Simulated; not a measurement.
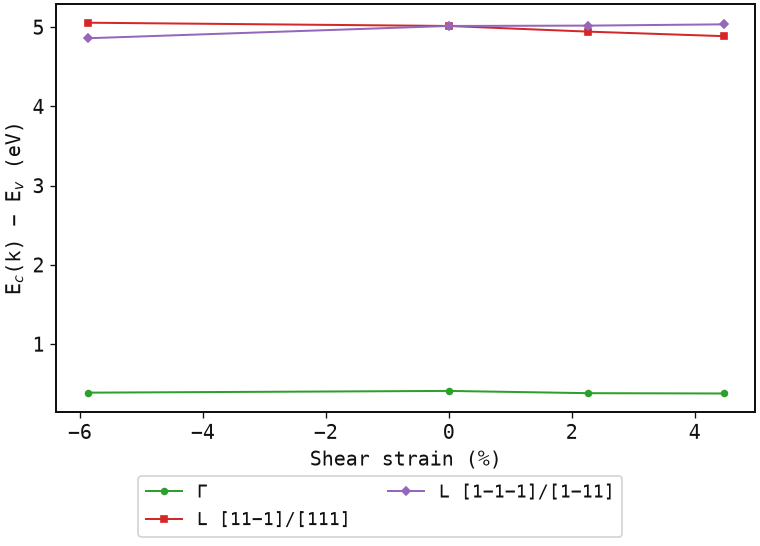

Lowest conduction level at each named k point, counted from the valence-band top at Γ.

System: zincblende AgF, space group F-43m (No. 216), 2 atoms in the primitive cell, relaxed with r2SCAN; unstrained, cubic a = 5.348 Å. The cell is sheared in the xy plane (engineering strain), and the atoms are relaxed again with r2SCAN. Points keep the names of the unstrained cell; those that the strain makes unlike carry their directions on the cubic axes x, y, z. r2SCAN, built-in PAW set, no spin polarisation, no spin-orbit coupling, 8×8×8 k mesh, 500 eV cutoff, Fermi-Dirac smearing of 0.02 eV.

How does the strain split the L points of the conduction band?

Unstrained, the L points are equivalent. At −5.87 % the lowest conduction level is 4.86 eV at L [1−1−1]/[1−11] and 5.05 eV at L [11−1]/[111] above the valence top, a splitting of 0.20 eV, or 33 meV for each 1 % of strain on average.

Which of these conduction levels is lowest, and does that change?

The lowest is the one at Γ, over the whole range, so among these points the gap stays direct.

The values:
| strain | Γ (eV) | L [11−1]/[111] (eV) | L [1−1−1]/[1−11] (eV) |
| --- | --- | --- | --- |
| −5.87 % | 0.39 | 5.05 | 4.86 |
| 0 % | 0.41 | 5.01 | 5.01 |
| +2.27 % | 0.38 | 4.94 | 5.02 |
| +4.47 % | 0.38 | 4.89 | 5.03 |

The strain splits the threefold valence top at Γ, and levels count from its highest part. The PAW data sets were made with another functional. LDA, GGA and most meta-GGA functionals understate gaps. The usual form of AgF is rocksalt.

Run times: 4 timed runs behind this (r2SCAN single point; inputs of 2 atoms) needed 2.4 to 4.8 s of wall time each, on 4 threads of Arm Neoverse V2 or Intel Xeon Platinum 8259CL (Skylake/Cascade Lake), where recorded. Some hosts were shared, so the times are rough. The program was a development build.
